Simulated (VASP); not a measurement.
```
Be Te
1.0
     0.00000    0.00000    3.89954
    -4.00851    0.00000    0.00000
     0.00000   -5.66889    0.00000
Be Te
2 2
Direct
  0.00000 0.00000 0.00161
  0.50000 0.50000 0.50161
  0.50000 0.00000 0.74839
  0.00000 0.50000 0.24839
```

Space group Imm2; a generated structure, not necessarily the stable one.

Level of theory: VASP, Kohn-Sham DFT of a periodic cell, LDA, VASP PAW LDA potentials, recommended.

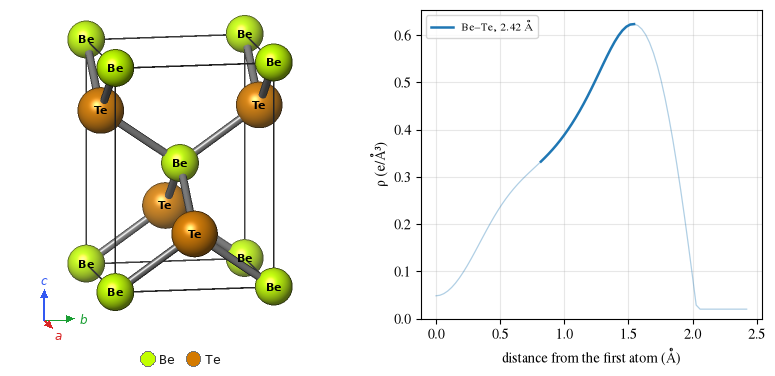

BeTe. Valence pseudo-density along straight lines between neighbouring atoms. Thin, pale parts lie inside the atomic spheres. The structure is drawn too.

Core electrons are frozen (PAW), and the valence fields are smoothed inside the atomic spheres.

**What can be read from the curves?**

Be–Te (2.42 Å): ρ at the midpoint is about 0.49 e/Å³.

The VASP run behind this (4 atoms in its input) took 67 s of wall time on one MPI rank of AMD EPYC 7R13 (Zen 3). Launch command: `mpirun -np 1 vasp_std > vasp.out`. The host was shared, so the time is rough.
